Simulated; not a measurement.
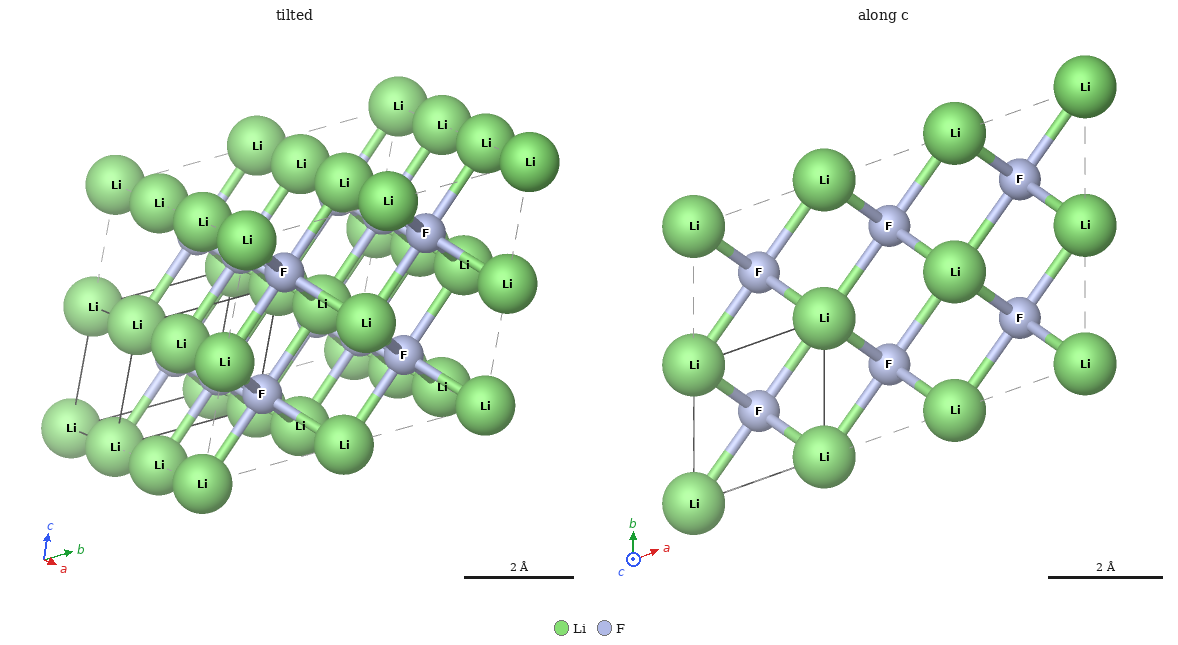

View slightly off an axis and along the c axis, drawn as a ball-and-stick model. The structure is repeated 3×2×2 times; solid lines mark one simulation cell.

Full input:
```yaml
crystal:
  lattice:
    - [0.0121360304, 1.9942405918, 1.9942405918]
    - [1.9942405918, 0.0121360304, 1.9942405918]
    - [1.9942405918, 1.9942405918, 0.0121360304]
  atoms:
    - { symbol: Li, position: [0.0, 0.0, 0.0] }
    - { symbol: F, position: [0.5, 0.5, 0.5] }
kpoints:
  mp_grid: { grid: [10, 10, 10] }
  band_path:
    path:
      - [0.0, 0.0, 0.0]
      - [0.5, 0.0, 0.5]
      - [0.625, 0.25, 0.625]
      - [0.375, 0.375, 0.75]
      - [0.5, 0.5, 0.5]
      - [0.5, 0.25, 0.75]
      - [0.052083, 0.052083, 0.104167]
    npoints: 1
hamiltonian:
  xc: r2scan
scf:
  occupations: { method: fixed }
  n_extra_bands: 4
output:
  forces: true
  stress: true
  eigenvalues: true
```
Run as:
```sh
dft run input.yaml --threads 4 --pin off --max-ram 3686MiB --backend cpu --events-out ev --progress --plain --runs-dir out
```

The numbers come from DFT, r2SCAN, plane waves, PAW, using plane-wave cutoff 500 eV, k-points on a 10×10×10 grid, no spin polarisation.

### Metal or not?

An insulator at this level, with a gap of 10.41 eV, direct.

### State the hydrostatic pressure.

The computed pressure is 0.8 GPa (compressed: it would expand).

The structure comes from a structure type filled with these elements by a generator (whether the compound takes this form wasn't checked). The cell was then strained or its atoms displaced on purpose. It was run through an electronic-structure code as a DFT input.

Run time: the r2SCAN single point behind this (2 atoms in its input) took 1.8 s (wall time) on 4 threads of Arm Neoverse N1, with a peak memory of 0.34 GiB. The host was shared with other jobs. The program was a development build.
